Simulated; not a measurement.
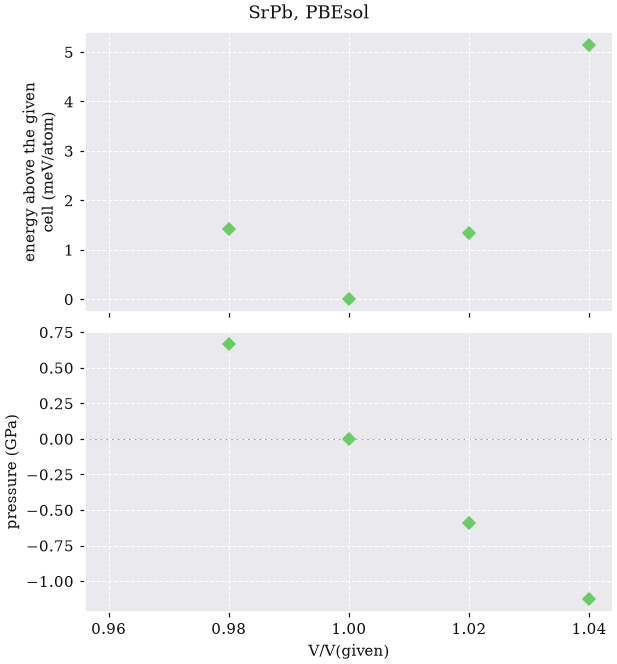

The plot gives the computed energy above the given cell and pressure against V/V(given) for SrPb, space group Cmcm (No. 63) (cell built by us, not taken from a database).

Cell as given: a = 6.587 Å, b = 6.587 Å, c = 4.622 Å, α = 90.00°, β = 90.00°, γ = 135.10°; 4 atoms.

Computed with an electronic-structure code: plane-wave density functional theory, PAW datasets, Gaussian smearing 0.05 eV: equation of state, the given cell scaled in volume with shape and atoms relaxed at each volume (as far as symmetry leaves them free); third-order Birch-Murnaghan fit. Level: PBEsol, no spin polarisation.

- PAW set: soft_2
- wave cutoff: 420 eV
- k mesh: 8×8×8
- symmetry use: detected

V(given) is 35.39 Å³/atom.

The point at V/V(given) 0.96 is left out of the plot. What does the calculation give there?

```csv
V/V(given),energy above the given cell (meV/atom),pressure (GPa)
0.96,5.99,1.411
```

Wall time of the runs with 4 atoms in the input, where recorded: PBEsol fixed-volume relaxation (4 runs), 17 to 19 s each; PBEsol single point, 22 s. They ran on 4 threads (processor not recorded). Each time covers all that its run computed. The program was a development build.
